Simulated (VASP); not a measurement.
## Al₂GaN₃: geometry relaxation (part 1 of 4)

System: Al₂GaN₃ (6 atoms in the cell).
Method: Kohn-Sham DFT of a periodic cell, PBE, VASP PAW PBE potentials, recommended, no spin polarisation (VASP 6.6.1).

The structure was made by swapping elements on the sites of another compound; it need not be a known phase. The run did not end well.

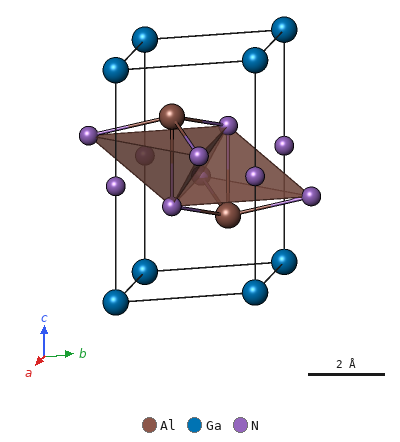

*The starting structure (polyhedral view of the cell of the calculation, seen slightly off an axis; polyhedra are completed across the faces of the cell).*

INCAR
```
SYSTEM = Al2GaN3
PREC = Normal
ENCUT = 520
EDIFF = 1E-4
ISMEAR = 0
SIGMA = 0.15
LREAL = .False.
LASPH = .True.
NELM = 60
ALGO = Fast
ISIF = 3
LWAVE = .False.
LCHARG = .False.
GGA = PE
IBRION = 2
NSW = 24
EDIFFG = -0.08
KPAR = 2
```

KPOINTS
```
regular mesh
0
Gamma
  4 4 3
  0 0 0
```

POSCAR
```
Al2GaN3
1.0
    3.8724551200      0.0000000000      0.0000000000
   -1.9362275600      3.3536445100      0.0000000000
    0.0000000000      0.0000000000      6.2595095600
Al Ga N
2 1 3
Direct
    0.3333333300      0.6666666700      0.2581742400
    0.6666666700      0.3333333300      0.7418257600
    0.0000000000      0.0000000000      0.0000000000
    0.0000000000      0.0000000000      0.5000000000
    0.6666666700      0.3333333300      0.3554551300
    0.3333333300      0.6666666700      0.6445448700
```

Run on 2 threads of Intel Xeon @ 2.50GHz (Skylake/Cascade Lake), 64 GiB of memory available, shared host.

Launch command:
```bash
cat potpaw_PBE.64/Al/POTCAR potpaw_PBE.64/Ga_d/POTCAR potpaw_PBE.64/N/POTCAR > POTCAR
mpirun -np 2 vasp_std > vasp.out
```

OSZICAR
```
N       E                     dE             d eps       ncg     rms          rms(c)
DAV:   1     0.237834238497E+03    0.23783E+03   -0.16310E+04   394   0.196E+03
DAV:   2     0.327325306221E+01   -0.23456E+03   -0.22670E+03   448   0.444E+02
DAV:   3    -0.276085943640E+02   -0.30882E+02   -0.29488E+02   469   0.124E+02
DAV:   4    -0.298778267858E+02   -0.22692E+01   -0.21640E+01   507   0.320E+01
DAV:   5    -0.299850953476E+02   -0.10727E+00   -0.10414E+00   468   0.574E+00    0.909E+00
RMM:   6    -0.284049240348E+02    0.15802E+01   -0.15184E+01   493   0.173E+01    0.631E+00
RMM:   7    -0.276064042177E+02    0.79852E+00   -0.18222E+00   444   0.102E+01    0.337E+00
RMM:   8    -0.274888133424E+02    0.11759E+00   -0.33049E-01   522   0.289E+00    0.183E+00
RMM:   9    -0.274718374424E+02    0.16976E-01   -0.22532E-01   483   0.256E+00    0.101E+00
RMM:  10    -0.274579756907E+02    0.13862E-01   -0.58177E-02   527   0.140E+00    0.274E-01
RMM:  11    -0.274598681924E+02   -0.18925E-02   -0.26471E-02   540   0.676E-01    0.183E-01
RMM:  12    -0.274608132325E+02   -0.94504E-03   -0.12570E-02   470   0.397E-01    0.550E-02
RMM:  13    -0.274615037975E+02   -0.69057E-03   -0.72807E-03   403   0.249E-01    0.253E-02
RMM:  14    -0.274619049198E+02   -0.40112E-03   -0.43063E-03   339   0.170E-01    0.121E-02
RMM:  15    -0.274621598440E+02   -0.25492E-03   -0.26066E-03   319   0.150E-01    0.167E-02
RMM:  16    -0.274623304553E+02   -0.17061E-03   -0.18230E-03   280   0.122E-01    0.602E-03
RMM:  17    -0.274625205089E+02   -0.19005E-03   -0.19146E-03   262   0.791E-02    0.114E-02
RMM:  18    -0.274625895542E+02   -0.69045E-04   -0.66852E-04   246   0.665E-02
   1 F= -.27462590E+02 E0= -.27433797E+02  d E =-.274626E+02
       N       E                     dE             d eps       ncg     rms          rms(c)
DAV:   1    -0.381591903123E+02   -0.10697E+02   -0.16205E+02   474   0.143E+02    0.193E+01
RMM:   2    -0.308130626773E+02    0.73461E+01   -0.30209E+01   440   0.577E+01    0.705E+00
RMM:   3    -0.304021309032E+02    0.41093E+00   -0.43353E+00   474   0.166E+01    0.654E+00
RMM:   4    -0.296827041964E+02    0.71943E+00   -0.12009E+00   509   0.874E+00    0.235E+00
RMM:   5    -0.295330803125E+02    0.14962E+00   -0.17845E-01   513   0.451E+00    0.835E-01
RMM:   6    -0.295206120570E+02    0.12468E-01   -0.56983E-02   535   0.214E+00    0.609E-01
RMM:   7    -0.295114604023E+02    0.91517E-02   -0.20594E-02   481   0.128E+00    0.139E-01
RMM:   8    -0.295120055527E+02   -0.54515E-03   -0.78402E-03   534   0.597E-01    0.767E-02
RMM:   9    -0.295120011287E+02    0.44240E-05   -0.15893E-03   437   0.317E-01    0.204E-02
RMM:  10    -0.295120647474E+02   -0.63619E-04   -0.71141E-04   311   0.156E-01
   2 F= -.29512065E+02 E0= -.29482129E+02  d E =-.204948E+01
       N       E                     dE             d eps       ncg     rms          rms(c)
DAV:   1    -0.305408946665E+02   -0.10289E+01   -0.18024E+01   500   0.577E+01    0.601E+00
RMM:   2    -0.298162652553E+02    0.72463E+00   -0.21454E+00   441   0.150E+01    0.258E+00
RMM:   3    -0.297720710414E+02    0.44194E-01   -0.48041E-01   475   0.532E+00    0.247E+00
RMM:   4    -0.296607143885E+02    0.11136E+00   -0.14677E-01   494   0.320E+00    0.626E-01
RMM:   5    -0.296476638145E+02    0.13051E-01   -0.26003E-02   513   0.179E+00    0.239E-01
RMM:   6    -0.296458488367E+02    0.18150E-02   -0.60196E-03   516   0.722E-01    0.928E-02
RMM:   7    -0.296458123779E+02    0.36459E-04   -0.15325E-03   426   0.307E-01    0.533E-02
RMM:   8    -0.296458592409E+02   -0.46863E-04   -0.70080E-04   350   0.182E-01
   3 F= -.29645859E+02 E0= -.29613905E+02  d E =-.218327E+01
       N       E                     dE             d eps       ncg     rms          rms(c)
DAV:   1    -0.316688667119E+02   -0.20231E+01   -0.93015E+01   378   0.706E+01    0.474E+00
RMM:   2    -0.315306133577E+02    0.13825E+00   -0.32904E+00   457   0.130E+01    0.376E+00
RMM:   3    -0.312587722480E+02    0.27184E+00   -0.53334E-01   486   0.675E+00    0.140E+00
RMM:   4    -0.312312894084E+02    0.27483E-01   -0.11694E-01   494   0.271E+00    0.518E-01
RMM:   5    -0.312299004060E+02    0.13890E-02   -0.28701E-02   530   0.129E+00    0.248E-01
RMM:   6    -0.312300984397E+02   -0.19803E-03   -0.84220E-03   523   0.668E-01    0.140E-01
RMM:   7    -0.312304051451E+02   -0.30671E-03   -0.33586E-03   469   0.359E-01    0.430E-02
RMM:   8    -0.312304631085E+02   -0.57963E-04   -0.11532E-03   335   0.221E-01    0.197E-02
RMM:   9    -0.312305210752E+02   -0.57967E-04   -0.60874E-04   283   0.130E-01
   4 F= -.31230521E+02 E0= -.31202970E+02  d E =-.158466E+01
       N       E                     dE             d eps       ncg     rms          rms(c)
DAV:   1    -0.322061773844E+02   -0.97571E+00   -0.72359E+01   378   0.630E+01    0.353E+00
RMM:   2    -0.320724532097E+02    0.13372E+00   -0.19961E+00   466   0.113E+01    0.195E+00
RMM:   3    -0.320400346109E+02    0.32419E-01   -0.27958E-01   535   0.497E+00    0.107E+00
RMM:   4    -0.320277328808E+02    0.12302E-01   -0.84654E-02   498   0.211E+00    0.357E-01
RMM:   5    -0.320280069836E+02   -0.27410E-03   -0.21634E-02   547   0.110E+00    0.192E-01
RMM:   6    -0.320286343211E+02   -0.62734E-03   -0.77801E-03   505   0.558E-01    0.112E-01
RMM:   7    -0.320288213067E+02   -0.18699E-03   -0.22979E-03   428   0.348E-01    0.267E-02
RMM:   8    -0.320289094190E+02   -0.88112E-04   -0.11474E-03   335   0.189E-01    0.203E-02
RMM:   9    -0.320289376881E+02   -0.28269E-04   -0.33746E-04   275   0.121E-01
   5 F= -.32028938E+02 E0= -.32001517E+02  d E =-.238308E+01
       N       E                     dE             d eps       ncg     rms          rms(c)
DAV:   1    -0.354449292347E+02   -0.34160E+01   -0.21327E+02   383   0.166E+02    0.109E+01
RMM:   2    -0.337261118644E+02    0.17188E+01   -0.10166E+01   471   0.308E+01    0.513E+00
RMM:   3    -0.332588419932E+02    0.46727E+00   -0.18809E+00   471   0.145E+01    0.272E+00
RMM:   4    -0.331478028689E+02    0.11104E+00   -0.60180E-01   491   0.639E+00    0.110E+00
RMM:   5    -0.331257494621E+02    0.22053E-01   -0.11046E-01   544   0.340E+00    0.529E-01
RMM:   6    -0.331238368164E+02    0.19126E-02   -0.33511E-02   528   0.133E+00    0.172E-01
RMM:   7    -0.331243387200E+02   -0.50190E-03   -0.91801E-03   506   0.647E-01    0.791E-02
RMM:   8    -0.331247561373E+02   -0.41742E-03   -0.49603E-03   427   0.363E-01    0.469E-02
RMM:   9    -0.331248944277E+02   -0.13829E-03   -0.15085E-03   329   0.230E-01    0.166E-02
RMM:  10    -0.331249745846E+02   -0.80157E-04   -0.96783E-04   290   0.147E-01
   6 F= -.33124975E+02 E0= -.33113372E+02  d E =-.109604E+01
       N       E                     dE             d eps       ncg     rms          rms(c)
DAV:   1    -0.331335121854E+02   -0.86178E-02   -0.54340E-01   458   0.751E+00    0.533E-01
RMM:   2    -0.331282795900E+02    0.52326E-02   -0.21379E-02   460   0.139E+00    0.226E-01
RMM:   3    -0.331274696950E+02    0.80990E-03   -0.49004E-03   474   0.640E-01    0.101E-01
RMM:   4    -0.331272992667E+02    0.17043E-03   -0.11167E-03   413   0.261E-01    0.460E-02
RMM:   5    -0.331272233670E+02    0.75900E-04   -0.21826E-04   243   0.171E-01
   7 F= -.33127223E+02 E0= -.33115751E+02  d E =-.109829E+01
       N       E                     dE             d eps       ncg     rms          rms(c)
DAV:   1    -0.336595948244E+02   -0.53230E+00   -0.22059E+01   408   0.370E+01    0.289E+00
RMM:   2    -0.335968768620E+02    0.62718E-01   -0.81550E-01   473   0.717E+00    0.163E+00
RMM:   3    -0.335648728770E+02    0.32004E-01   -0.11889E-01   498   0.307E+00    0.975E-01
RMM:   4    -0.335471815153E+02    0.17691E-01   -0.40293E-02   498   0.162E+00    0.244E-01
RMM:   5    -0.335475506896E+02   -0.36917E-03   -0.13982E-02   514   0.802E-01    0.115E-01
RMM:   6    -0.335478827169E+02   -0.33203E-03   -0.38575E-03   466   0.417E-01    0.509E-02
RMM:   7    -0.335480253389E+02   -0.14262E-03   -0.14864E-03   311   0.212E-01    0.105E-02
RMM:   8    -0.335480806803E+02   -0.55341E-04   -0.62286E-04   284   0.134E-01
   8 F= -.33548081E+02 E0= -.33536882E+02  d E =-.420857E+00
       N       E                     dE             d eps       ncg     rms          rms(c)
DAV:   1    -0.360109409348E+02   -0.24629E+01   -0.18874E+02   386   0.110E+02    0.942E+00
RMM:   2    -0.356121924262E+02    0.39875E+00   -0.85680E+00   460   0.231E+01    0.450E+00
RMM:   3    -0.353869255005E+02    0.22527E+00   -0.12790E+00   512   0.997E+00    0.266E+00
RMM:   4    -0.353077139333E+02    0.79212E-01   -0.35271E-01   517   0.454E+00    0.136E+00
RMM:   5    -0.352965416393E+02    0.11172E-01   -0.11504E-01   536   0.255E+00    0.435E-01
RMM:   6    -0.353006313695E+02   -0.40897E-02   -0.42027E-02   544   0.113E+00    0.194E-01
RMM:   7    -0.353016132187E+02   -0.98185E-03   -0.12195E-02   500   0.648E-01    0.605E-02
RMM:   8    -0.353022596712E+02   -0.64645E-03   -0.68996E-03   416   0.352E-01    0.245E-02
RMM:   9    -0.353024619972E+02   -0.20233E-03   -0.22757E-03   317   0.222E-01    0.232E-02
RMM:  10    -0.353025532435E+02   -0.91246E-04   -0.11725E-03   278   0.143E-01    0.967E-03
RMM:  11    -0.353025914528E+02   -0.38209E-04   -0.42792E-04   260   0.987E-02
   9 F= -.35302591E+02 E0= -.35291636E+02  d E =-.217537E+01
       N       E                     dE             d eps       ncg     rms          rms(c)
DAV:   1    -0.396810539539E+02   -0.43785E+01   -0.68904E+02   426   0.217E+02    0.279E+01
RMM:   2    -0.383529274272E+02    0.13281E+01   -0.46463E+01   439   0.535E+01    0.952E+00
RMM:   3    -0.383524393394E+02    0.48809E-03   -0.86829E+00   469   0.269E+01    0.866E+00
RMM:   4    -0.374903460478E+02    0.86209E+00   -0.14956E+00   507   0.118E+01    0.735E+00
RMM:   5    -0.380456656305E+02   -0.55532E+00   -0.34113E+00   503   0.102E+01    0.661E+00
RMM:   6    -0.372378056040E+02    0.80786E+00   -0.14964E+00   470   0.789E+00    0.215E+00
RMM:   7    -0.372195799280E+02    0.18226E-01   -0.28866E-01   492   0.388E+00    0.197E+00
RMM:   8    -0.370768214093E+02    0.14276E+00   -0.18334E-01   442   0.240E+00    0.395E-01
RMM:   9    -0.370748159478E+02    0.20055E-02   -0.33329E-02   537   0.141E+00    0.212E-01
RMM:  10    -0.370743707940E+02    0.44515E-03   -0.49513E-03   485   0.567E-01    0.123E-01
RMM:  11    -0.370745027414E+02   -0.13195E-03   -0.14231E-03   436   0.312E-01    0.129E-01
RMM:  12    -0.370741600555E+02    0.34269E-03   -0.12449E-03   349   0.206E-01    0.213E-02
RMM:  13    -0.370741860242E+02   -0.25969E-04   -0.27795E-04   273   0.136E-01
  10 F= -.37074186E+02 E0= -.37062179E+02  d E =-.394696E+01
       N       E                     dE             d eps       ncg     rms          rms(c)
DAV:   1    -0.375603446401E+02   -0.48618E+00   -0.48135E+01   383   0.650E+01    0.434E+00
RMM:   2    -0.372815238166E+02    0.27882E+00   -0.13747E+00   450   0.120E+01    0.236E+00
RMM:   3    -0.372159581613E+02    0.65566E-01   -0.22895E-01   501   0.508E+00    0.149E+00
RMM:   4    -0.371676340131E+02    0.48324E-01   -0.10462E-01   476   0.293E+00    0.338E-01
RMM:   5    -0.371660143152E+02    0.16197E-02   -0.19973E-02   506   0.158E+00    0.131E-01
RMM:   6    -0.371661683108E+02   -0.15400E-03   -0.42645E-03   512   0.576E-01    0.684E-02
RMM:   7    -0.371661840259E+02   -0.15715E-04   -0.81447E-04   386   0.293E-01
  11 F= -.37166184E+02 E0= -.37157762E+02  d E =-.403896E+01
       N       E                     dE             d eps       ncg     rms          rms(c)
DAV:   1    -0.374377395394E+02   -0.27157E+00   -0.19285E+01   378   0.350E+01    0.165E+00
RMM:   2    -0.374201041124E+02    0.17635E-01   -0.38076E-01   460   0.552E+00    0.850E-01
RMM:   3    -0.374143106242E+02    0.57935E-02   -0.68742E-02   525   0.227E+00    0.601E-01
RMM:   4    -0.374074555095E+02    0.68551E-02   -0.13199E-02   520   0.115E+00    0.225E-01
RMM:   5    -0.374065365506E+02    0.91896E-03   -0.33536E-03   508   0.559E-01    0.519E-02
RMM:   6    -0.374065519088E+02   -0.15358E-04   -0.67729E-04   368   0.248E-01
  12 F= -.37406552E+02 E0= -.37398169E+02  d E =-.240368E+00
       N       E                     dE             d eps       ncg     rms          rms(c)
DAV:   1    -0.378518826758E+02   -0.44535E+00   -0.80366E+01   393   0.715E+01    0.378E+00
RMM:   2    -0.377831342992E+02    0.68748E-01   -0.20237E+00   455   0.124E+01    0.176E+00
RMM:   3    -0.377631341471E+02    0.20000E-01   -0.33945E-01   514   0.518E+00    0.127E+00
RMM:   4    -0.377369746786E+02    0.26159E-01   -0.50601E-02   527   0.221E+00    0.696E-01
RMM:   5    -0.377298248686E+02    0.71498E-02   -0.20637E-02   495   0.125E+00    0.147E-01
RMM:   6    -0.377294539193E+02    0.37095E-03   -0.36124E-03   489   0.637E-01    0.806E-02
RMM:   7    -0.377294826616E+02   -0.28742E-04   -0.90485E-04   382   0.251E-01
  13 F= -.37729483E+02 E0= -.37720752E+02  d E =-.563299E+00
       N       E                     dE             d eps       ncg     rms          rms(c)
DAV:   1    -0.376774736755E+02    0.51980E-01   -0.31324E+02   386   0.142E+02    0.102E+01
RMM:   2    -0.375273113486E+02    0.15016E+00   -0.12817E+01   449   0.303E+01    0.359E+00
RMM:   3    -0.374806966058E+02    0.46615E-01   -0.19162E+00   508   0.135E+01    0.294E+00
RMM:   4    -0.374074825146E+02    0.73214E-01   -0.22197E-01   520   0.456E+00    0.182E+00
RMM:   5    -0.373788490222E+02    0.28633E-01   -0.17181E-01   482   0.328E+00    0.480E-01
RMM:   6    -0.373724678717E+02    0.63812E-02   -0.22163E-02   493   0.191E+00    0.174E-01
RMM:   7    -0.373725465426E+02   -0.78671E-04   -0.13994E-02   461   0.779E-01    0.109E-01
RMM:   8    -0.373724736408E+02    0.72902E-04   -0.19991E-03   423   0.451E-01    0.667E-02
RMM:   9    -0.373724892234E+02   -0.15583E-04   -0.42942E-04   307   0.178E-01
  14 F= -.37372489E+02 E0= -.37365817E+02  d E =-.206305E+00
       N       E                     dE             d eps       ncg     rms          rms(c)
DAV:   1    -0.380559186103E+02   -0.68344E+00   -0.18007E+02   378   0.118E+02    0.647E+00
RMM:   2    -0.379731673142E+02    0.82751E-01   -0.58208E+00   437   0.212E+01    0.297E+00
RMM:   3    -0.378697558468E+02    0.10341E+00   -0.75883E-01   482   0.919E+00    0.214E+00
RMM:   4    -0.378195552094E+02    0.50201E-01   -0.16964E-01   516   0.401E+00    0.134E+00
RMM:   5    -0.378020218994E+02    0.17533E-01   -0.51511E-02   505   0.193E+00    0.395E-01
RMM:   6    -0.377999236530E+02    0.20982E-02   -0.12101E-02   508   0.106E+00    0.183E-01
RMM:   7    -0.377997778685E+02    0.14578E-03   -0.38689E-03   482   0.576E-01    0.944E-02
RMM:   8    -0.377995578041E+02    0.22006E-03   -0.77294E-04   361   0.284E-01    0.282E-02
RMM:   9    -0.377995580561E+02   -0.25198E-06   -0.25708E-04   265   0.158E-01
  15 F= -.37799558E+02 E0= -.37790863E+02  d E =-.633374E+00
       N       E                     dE             d eps       ncg     rms          rms(c)
DAV:   1    -0.385246839089E+02   -0.72513E+00   -0.53873E+01   404   0.606E+01    0.251E+00
RMM:   2    -0.384902717348E+02    0.34412E-01   -0.12198E+00   446   0.977E+00    0.122E+00
RMM:   3    -0.384707513457E+02    0.19520E-01   -0.18800E-01   487   0.397E+00    0.550E-01
RMM:   4    -0.384657627912E+02    0.49886E-02   -0.35453E-02   540   0.168E+00    0.362E-01
RMM:   5    -0.384632291893E+02    0.25336E-02   -0.94839E-03   491   0.966E-01    0.100E-01
RMM:   6    -0.384631801036E+02    0.49086E-04   -0.18395E-03   469   0.439E-01    0.564E-02
RMM:   7    -0.384631946387E+02   -0.14535E-04   -0.55295E-04   334   0.216E-01
  16 F= -.38463195E+02 E0= -.38456121E+02  d E =-.663637E+00
       N       E                     dE             d eps       ncg     rms          rms(c)
DAV:   1    -0.396044317417E+02   -0.11413E+01   -0.44864E+02   433   0.175E+02    0.104E+01
RMM:   2    -0.397418586916E+02   -0.13743E+00   -0.16630E+01   443   0.374E+01    0.374E+00
RMM:   3    -0.396289444676E+02    0.11291E+00   -0.27170E+00   489   0.163E+01    0.286E+00
RMM:   4    -0.395338991588E+02    0.95045E-01   -0.39202E-01   494   0.628E+00    0.973E-01
RMM:   5    -0.395316378764E+02    0.22613E-02   -0.11006E-01   527   0.290E+00    0.314E-01
RMM:   6    -0.395309634346E+02    0.67444E-03   -0.37241E-02   483   0.174E+00    0.293E-01
RMM:   7    -0.395300953048E+02    0.86813E-03   -0.54728E-03   482   0.889E-01    0.961E-02
RMM:   8    -0.395301691373E+02   -0.73832E-04   -0.19209E-03   397   0.317E-01    0.241E-02
RMM:   9    -0.395302059571E+02   -0.36820E-04   -0.46589E-04   292   0.212E-01
  17 F= -.39530206E+02 E0= -.39530206E+02  d E =-.173065E+01
       N       E                     dE             d eps       ncg     rms          rms(c)
DAV:   1    -0.395487936844E+02   -0.18625E-01   -0.18756E+01   438   0.397E+01    0.142E+00
RMM:   2    -0.395530792568E+02   -0.42856E-02   -0.51380E-01   451   0.647E+00    0.758E-01
RMM:   3    -0.395428313055E+02    0.10248E-01   -0.82812E-02   487   0.279E+00    0.314E-01
RMM:   4    -0.395424693172E+02    0.36199E-03   -0.13834E-02   546   0.119E+00    0.170E-01
RMM:   5    -0.395422178648E+02    0.25145E-03   -0.24841E-03   484   0.493E-01    0.367E-02
RMM:   6    -0.395422267851E+02   -0.89203E-05   -0.62091E-04   351   0.240E-01
  18 F= -.39542227E+02 E0= -.39542227E+02  d E =-.174267E+01
       N       E                     dE             d eps       ncg     rms          rms(c)
```

The PBE cell relaxation behind this (6 atoms in its input) lasted 2.6 min of wall time on 2 MPI ranks of Intel Xeon Platinum 8259CL (Skylake/Cascade Lake). The machine was shared with other jobs.
